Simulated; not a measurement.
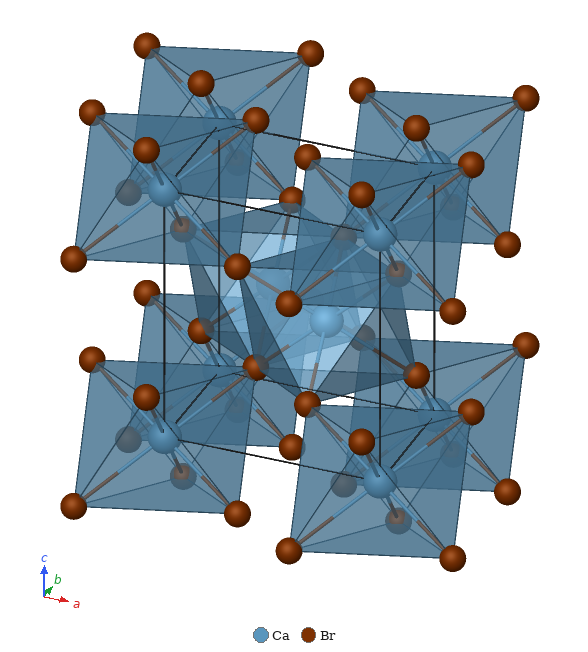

A polyhedral rendering, viewed slightly off an axis. Atoms at the boundary of the conventional unit cell (the box) are drawn once for each face, edge or corner they touch. Some atoms of the next cells are drawn as well.

CaBr₂, space group P-31m (No. 162), a = 7.302 Å, b = 7.302 Å, c = 6.508 Å, α = 90.00°, β = 90.00°, γ = 120.00°. The cell started as a structure type filled with these elements by a generator (whether the compound takes this form wasn't checked). Earlier steps of the study may have refined or changed the cell and positions. It was run through an electronic-structure code as a DFT input.

This one geometry was computed with an electronic-structure code (DFT, plane waves, PAW) at three levels of theory: LDA, PBE and r2SCAN.

Which level gives the highest pressure at this volume, and what does that say about its equilibrium volume?

Highest: PBE (0.0 GPa), which points to the largest equilibrium volume. Lowest, with the smallest volume: LDA (-3.0 GPa). Levels within 0.5 GPa of each other can't be told apart.

How does the band gap change with the level of theory?

LDA: a gap of 4.11 eV, direct; PBE: a gap of 4.51 eV, direct; r2SCAN: a gap of 5.08 eV, indirect.

Collect the results in a table.

| level | cutoff (eV) | k-mesh of the run's cell | gap (eV) | pressure (GPa) |
| --- | --- | --- | --- | --- |
| LDA | 420 | 6×6×4 | 4.11 | -3.0 |
| PBE | 420 | 6×6×4 | 4.51 | 0.0 |
| r2SCAN | 500 | 6×6×4 | 5.08 | -0.7 |

Gaps are taken on the k-mesh, the band path or extra points of each run.

Wall time of the runs with 9 atoms in the input: PBE single point, 3.5 min; LDA single point, 3.6 min; r2SCAN single point, 5.4 min. They ran on one thread of Arm Neoverse V1. Launch command: `dft run input.yaml --threads 1 --pin off --max-ram 2560MiB --backend cpu --events-out ev --progress --plain --runs-dir out`. This isn't a like-for-like benchmark. The hosts were shared with other jobs. The program was a development build.
